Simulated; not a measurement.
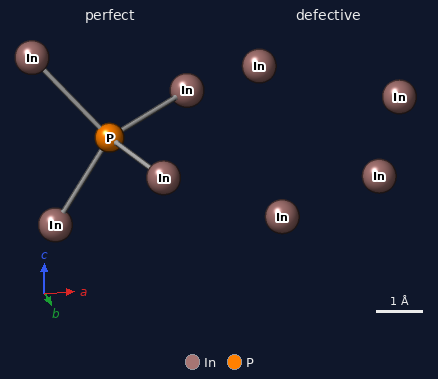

Left: perfect InP. Right: the same region with one point defect, after relaxing the atoms in a supercell of 64 sites. The picture is a ball-and-stick view of the atoms within 3.3 Å of one point, seen from a free direction.

All numbers below come from an electronic-structure code, DFT, PBEsol, PAW, plane waves. (plane-wave cutoff 420 eV; k-point mesh 1 × 1 × 1; mesh shifted by (0.25, 0.25, 0.25); collinear spin) Fermi-Dirac smearing of 0.01 eV. The axes drawn are those of the host's conventional cell.

What kind of defect was made?

A phosphorus atom is taken out (a vacancy).

The charge state of the cell is 0.

How does the lattice respond?

Around the empty P site the host had 4 In at 2.55 Å; after relaxation the nearest atoms are 4 In at 2.27 to 2.34 Å. Of the host's atoms, an indium atom moves furthest from its site, by 0.28 Å. The cell's net moment is 1.00 μB.

The PBEsol relaxation behind this (63 atoms in its input) took 9.5 s on one NVIDIA GB300 GPU, with 8 threads of Arm Neoverse V2. The machine was shared, so the time is rough. The program was a development build.
